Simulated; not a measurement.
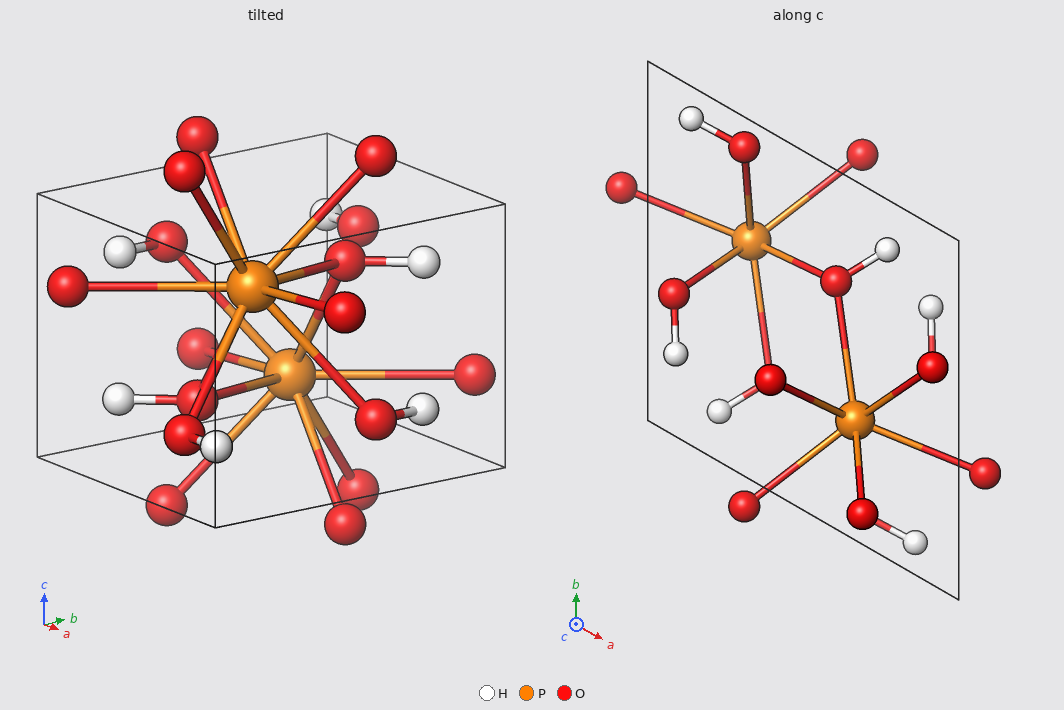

The image is a ball-and-stick drawing of a crystal, viewed slightly off an axis and along the c axis. Lines trace the edges of the conventional unit cell. Some atoms of the next cells are drawn as well. Cell: a = 5.92 Å, b = 5.92 Å, c = 3.34 Å, α = 90.00°, β = 90.00°, γ = 120.00°.

Where the cell comes from: a generated cell, made by putting these elements into a known structure type (the compound may or may not exist in this form). No relaxation was applied. The program was used for an electronic-structure calculation on it.

### What is this?

Its composition is PH$_{3}$O$_{3}$. The space group is P6_3/m (No. 176); the lattice is primitive hexagonal. One cell contains 2 P, 6 H, 6 O, 14 atoms in all. Each H atom is coordinated by one O at about 1.0 Å. The coordination shell of P holds nine O at about 2.3 Å. The coordination shell of O holds three P and one H in a distorted tetrahedral arrangement (about 2.3 Å to P, 1.0 Å to H). The bonds build a three-dimensional framework.

The numbers come from DFT, PAW plane waves, PBE, using plane-wave cutoff 420 eV, Brillouin-zone sampling on a 5×5×8 mesh, cold smearing of 0.01 eV, no spin polarisation.

### Metal or not?

A semiconductor at this level, with a gap of 2.04 eV on the k-mesh.

### Predict the Bader charges.

P +1.57 e; H +0.48 e; O -1.00 e.

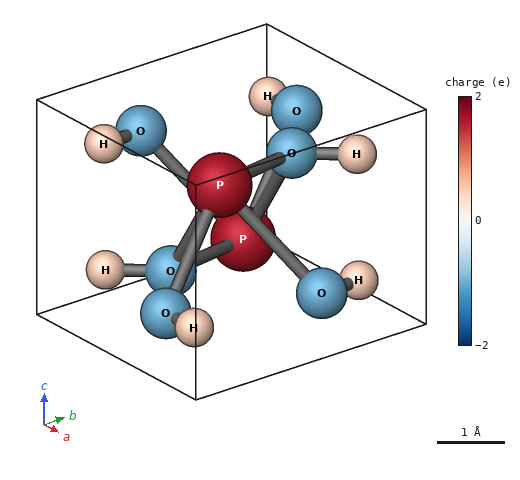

The atoms coloured by those charges. The run's cell of 14 atoms is drawn.

### Are forces and stress small enough to call this relaxed?

No. The largest force is 1.08 eV/Å, on H. The pressure is -0.1 GPa, close to zero. The stress isn't hydrostatic: its largest component is 1.1 GPa in size.

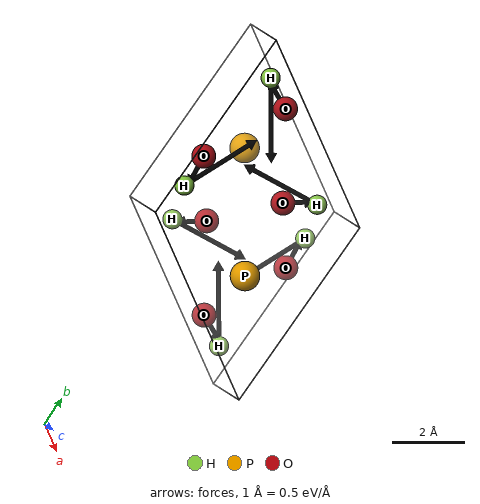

The forces as arrows. The run's cell of 14 atoms is drawn.

Timing: the run behind this (14 atoms in its input) took 2.3 min on one thread (processor not recorded). The program was a development build.
